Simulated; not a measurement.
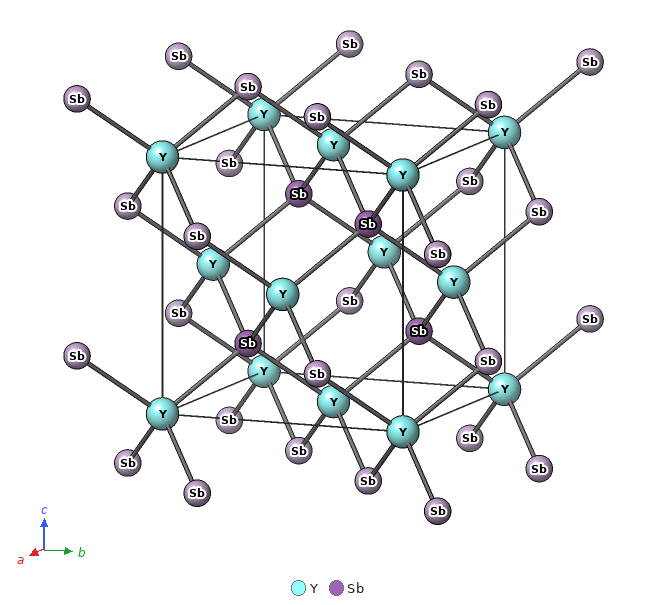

Shown here is a ball-and-stick view of the crystal, taken slightly off an axis. The lines enclose the conventional unit cell; boundary atoms appear with their images. Bonds that leave the box are completed with the atoms at their other ends, in fainter colours.

YSb, zinc blende (sphalerite type), space group F-43m (No. 216), a = 7.249 Å, b = 7.249 Å, c = 7.249 Å, α = 90.00°, β = 90.00°, γ = 90.00°. Its origin is a structure type filled with these elements by a generator (whether the compound takes this form wasn't checked). The cell was then strained or its atoms displaced on purpose. It was run through an electronic-structure code as a DFT input.

This one geometry was computed with an electronic-structure code (DFT, plane waves, PAW) at three levels of theory: HSE06, PBE and r2SCAN. It was relaxed with r2SCAN and then strained.

Q: How does the band gap change with the level of theory?

A: PBE: a gap of 1.56 eV, direct; r2SCAN: a gap of 1.84 eV, direct; HSE06: a gap of 2.20 eV, direct.

Q: Collect the results in a table.

A:
| level | cutoff (eV) | k-mesh of the run's cell | gap (eV) | pressure (GPa) |
| --- | --- | --- | --- | --- |
| HSE06 | 420 | 4×4×4 | 2.20 | -4.1 |
| PBE | 420 | 6×6×6 | 1.56 | -3.7 |
| r2SCAN | 500 | 6×6×6 | 1.84 | -4.1 |

Gaps are taken on the k-mesh or band path of each run.

Wall times with 2 atoms in the input: PBE single point, 1.2 s; r2SCAN single point, 2.6 s; HSE06 single point, 25 s. They ran on 4 threads (processor not recorded). The times give a sense of scale, and aren't a controlled comparison. The program was a development build.
